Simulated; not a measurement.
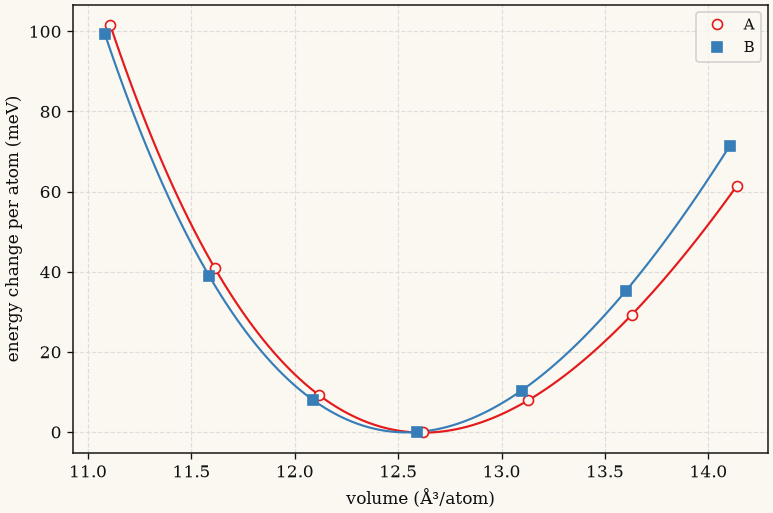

The figure compares two calculations of the energy against volume, each curve from its own zero. The first is for Ni, space group Pm-3m (No. 221).

The cell holds 1 atom.

Computed with an electronic-structure code: plane-wave DFT, scalar-relativistic PAW made under PBE with cores redone for the functional, no dispersion; the given relaxed cell is scaled uniformly, energy at zero smearing counts from the unscaled cell, pressure at the given Fermi-Dirac smearing is positive in compression. Level: PBE, no spin polarisation.

```tsv
setting	value
wave cutoff	420 eV
smearing width	0.1 eV
k mesh	15×15×15
```

In the second, the level changes from PBE without spin to PBE with spin, each curve being scaled from that level's own relaxed cell. The second calculation uses smearing width 0.05 eV.

Which of A and B is the second calculation, and what did the change do?

Answer. A. The equilibrium volume rises from 12.54 to 12.62 Å³/atom (+0.6 %) and the bulk modulus falls from 148 to 137 GPa (−7.4 %). The moments swell the lattice: the magnetovolume effect. The second run's state is ferromagnetic.

For PBE without spin, limits of the calculation: held non-magnetic: a magnetic state may lie lower.

For PBE with spin, limits of the calculation: search for a lower magnetic state is off.

V0 and the bulk modulus come from third-order Birch–Murnaghan fits.

Run times: 14 timed runs behind this (PBE equation of state) took 1.9 to 10 s of wall time each (median 5.2 s), on one thread of Intel Xeon Platinum 8259CL (Skylake/Cascade Lake). Launch command: `dft run input.yaml --threads 1 --pin off --max-ram 3584MiB --backend cpu --events-out ev --progress --plain --runs-dir out`. The hosts were shared, and the program was a development build.
